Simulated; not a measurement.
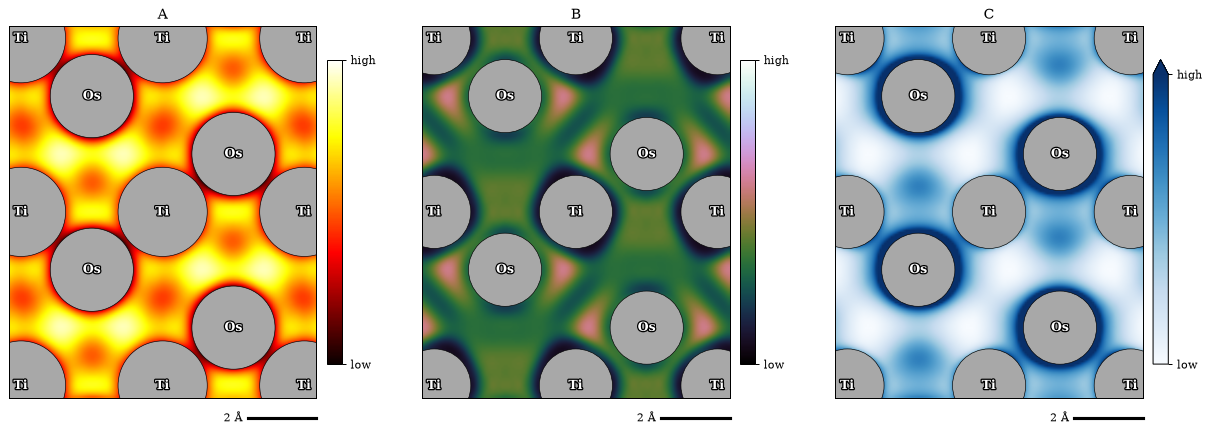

TiOs: 3 fields on the (110) plane of the conventional cell, with unlabelled colour scales. Grey discs cover the atomic cores.

Space group P6₃/mmc; a structure generated by program, which may or may not match a known phase; computed without spin polarisation.

Theory: DFT PBE, scalar-relativistic, plane waves, PAW.

Which field does each panel show? The fields are: electron localisation function, electrostatic potential energy of an electron and valence pseudo-density.

Panel A: electrostatic potential energy of an electron (low next to the atoms, rising into the space between them). Panel B: electron localisation function. Panel C: valence pseudo-density. From the grid: Ti–Os (2.67 Å): the density is about 0.38 e/Å³ at the midpoint; the ELF is about 0.35 at the midpoint.

Timing: the PBE single point behind this (4 atoms in its input) took 28 s on one thread of AMD EPYC 9R45 (Zen 5), with a peak memory of 0.67 GiB. The host was shared, and the program was a development build.
